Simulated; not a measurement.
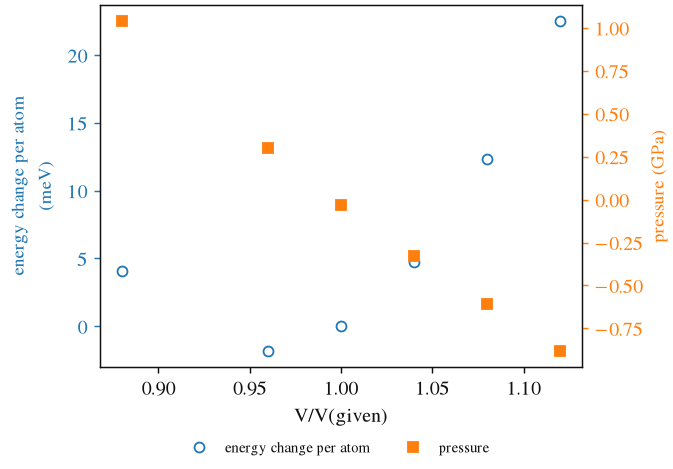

The plot gives the computed energy change per atom and pressure against V/V(given) for Sc, space group Fd-3m (No. 227).

Structure:
```cif
data_structure
_symmetry_space_group_name_H-M 'P 1'
_symmetry_Int_Tables_number 1
_cell_length_a 4.8447
_cell_length_b 4.8447
_cell_length_c 4.8447
_cell_angle_alpha 60.000
_cell_angle_beta 60.000
_cell_angle_gamma 60.000
_cell_volume 80.41
loop_
_atom_site_label
_atom_site_type_symbol
_atom_site_fract_x
_atom_site_fract_y
_atom_site_fract_z
_atom_site_occupancy
Sc1 Sc 0.12500 0.12500 0.12500 1
Sc2 Sc 0.87500 0.87500 0.87500 1
```

Calculation: plane-wave DFT, scalar-relativistic PAW made under PBE with cores redone for the functional, no dispersion; the given relaxed cell is scaled uniformly, energy at zero smearing counts from the unscaled cell, pressure at the given Fermi-Dirac smearing is positive in compression. Level: RPBE, no spin polarisation.

```csv
setting,value
wave cutoff,420 eV
smearing width,0.1 eV
k mesh,9×9×9
```

V(given) is 40.20 Å³/atom.

The point at V/V(given) 0.92 is left out of the plot. What does the calculation give there?

```
V/V(given)  energy change per atom (meV)  pressure (GPa)
      0.92                         -0.49            0.65
```

Run times: 7 timed runs behind this (RPBE equation of state; inputs of 2 atoms) took 1.6 to 3.5 s of wall time each (median 2.5 s), on 2 threads (processor not recorded). The program was a development build.
